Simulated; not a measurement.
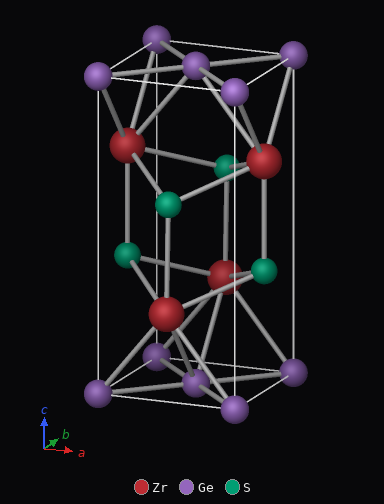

The figure gives a ball-and-stick picture of the atoms, viewed slightly off an axis. Atoms at the boundary of the unit cell (the box) are drawn once for each face, edge or corner they touch.

Cell parameters: a = 3.649 Å, b = 3.649 Å, c = 8.089 Å, α = 90.00°, β = 90.00°, γ = 90.00°.

Q: Find the formula by counting the atoms in the cell.

A: ZrGeS. The cell holds 2 Zr, 2 Ge, 2 S, counting shared atoms by their share.

Q: Describe the bonded network.

A: The bonds build a three-dimensional framework.

Q: Name the symmetric structure of which this is a distorted version.

A: Strictly the space group is Pm (No. 6, within 0.01 Å). It is a distorted form of a primitive tetragonal structure, space group P4/nmm (No. 129) within 0.25 Å: PbFCl type.

Its origin is a structure type known for this compound. The cell was then strained or its atoms displaced on purpose. The program was used for an electronic-structure calculation on it.

The PBE single point behind this (6 atoms in its input) took 13 s of wall time on 4 threads of Arm Neoverse V1, with a peak memory of 0.6 GiB. The host was shared with other jobs. The program was a development build.
